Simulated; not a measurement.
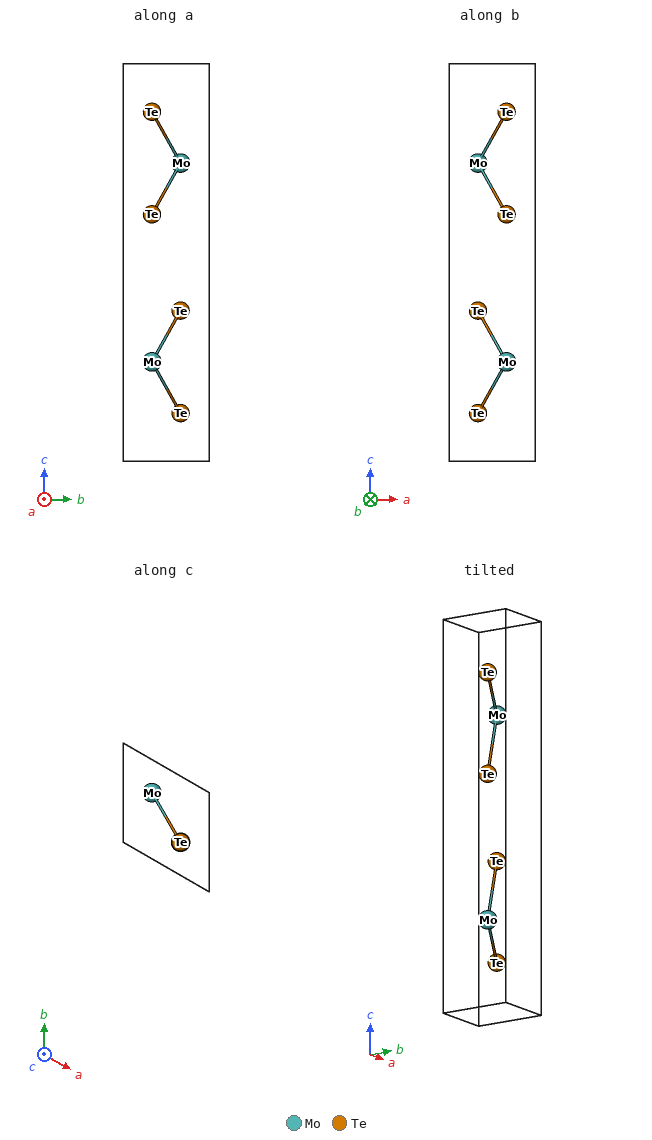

The crystal in a ball-and-stick representation, seen along the a axis, along the b axis, along the c axis and slightly off an axis. Atoms at the boundary of the conventional unit cell (the box) are drawn once for each face, edge or corner they touch.

Lattice parameters: a = 3.4943 Å, b = 3.4943 Å, c = 14.0035 Å, α = 90.000°, β = 90.000°, γ = 120.000°.

> Reconstruct the structure as a CIF in P1 with every atom of the cell, with free fractional coordinates to two decimals.

```cif
data_structure
_symmetry_space_group_name_H-M 'P 1'
_symmetry_Int_Tables_number 1
_cell_length_a 3.4943
_cell_length_b 3.4943
_cell_length_c 14.0035
_cell_angle_alpha 90.000
_cell_angle_beta 90.000
_cell_angle_gamma 120.000
_cell_volume 148.08
loop_
_atom_site_label
_atom_site_type_symbol
_atom_site_fract_x
_atom_site_fract_y
_atom_site_fract_z
_atom_site_occupancy
Mo1 Mo 0.3333 0.6667 0.75 1
Mo2 Mo 0.6667 0.3333 0.25 1
Te1 Te 0.6667 0.3333 0.88 1
Te2 Te 0.6667 0.3333 0.62 1
Te3 Te 0.3333 0.6667 0.38 1
Te4 Te 0.3333 0.6667 0.12 1
```

Origin of the cell: a structure type filled with these elements by a generator (whether the compound takes this form wasn't checked). The geometry was optimised with the program, DFT, PBEsol, plane waves, PAW.

Cost: the PBEsol relaxation behind this (12 atoms in its input) took 67 s of wall time on one NVIDIA H100 GPU, with 2 threads of AMD EPYC 7R13 (Zen 3). The host was shared, so the time is rough. The program was a development build.
